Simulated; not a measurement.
Consider InSb.

Input file:

```
crystal:
  lattice:
    - [0.0, 3.2467178874, 3.2467178874]
    - [3.2467178874, 0.0, 3.2467178874]
    - [3.2467178874, 3.2467178874, 0.0]
  atoms:
    - { symbol: In, position: [0.0, 0.0, 0.0] }
    - { symbol: Sb, position: [0.25, 0.25, 0.25] }
kpoints:
  mp_grid: { grid: [6, 6, 6] }
  band_path:
    path:
      - [0.0, 0.0, 0.0]
      - [-0.5, -0.5, 0.0]
      - [-0.375, -0.375, 0.25]
      - [-0.375, 0.0, 0.375]
      - [0.0, 0.0, 0.5]
      - [-0.5, -0.25, 0.25]
    npoints: 1
hamiltonian:
  xc: r2scan
scf:
  occupations: { method: fermi_dirac, width: 0.02 }
  n_extra_bands: 4
output:
  forces: true
  stress: true
  eigenvalues: true
  write_density: true
  write_potential: true
  elf: true
  volumetric_format: npy
```

Command:

```sh
dft run input.yaml --threads 2 --pin off --max-ram 20275MiB --backend cpu --events-out ev --progress --plain --runs-dir out
```

Below, planes, directions and counts refer to the conventional cell (a = 6.49 Å, b = 6.49 Å, c = 6.49 Å, α = 90.00°, β = 90.00°, γ = 90.00°).

Space group F-43m; started from the zincblende prototype, which need not be the ambient phase; changed on purpose from its base cell (hydrostatic strain -1.0%).

These are results of an electronic-structure code, DFT, r2SCAN, plane waves, PAW, not measurements.

**Predict the valence pseudo-density and electron localisation function between the atoms.**

In–Sb (2.81 Å): ρ is about 0.37 e/Å³ halfway; the ELF peaks at about 0.70 between the atoms.

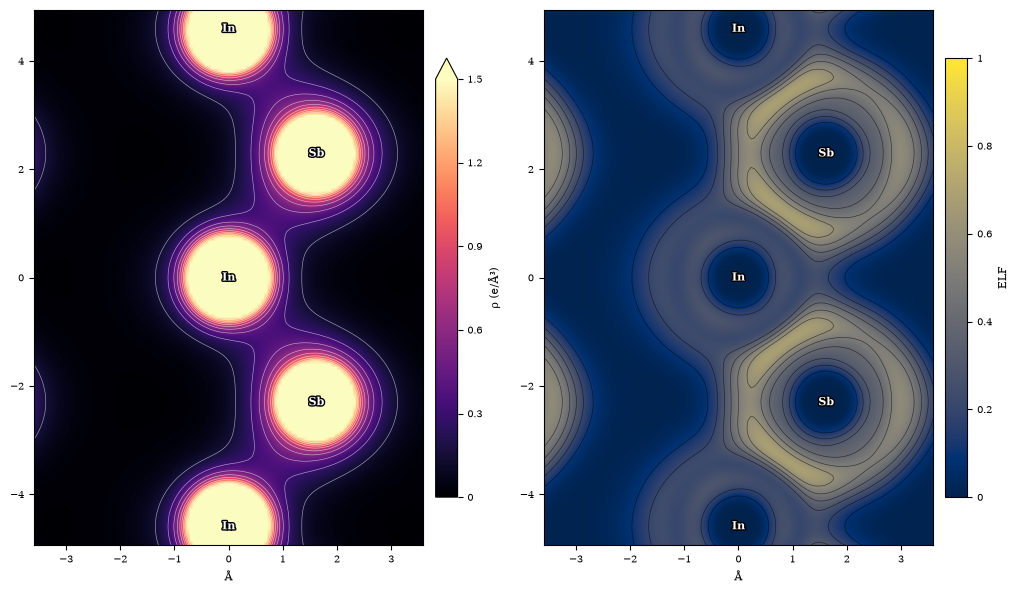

Computed valence pseudo-density and electron localisation function on the (101) plane of the conventional cell, in this order. 

Time and hardware: the r2SCAN single point behind this (2 atoms in its input) took 2.9 s of wall time on 2 threads of AMD EPYC 7R13 (Zen 3), with a peak memory of 0.74 GiB. The host was shared, and the program was a development build.
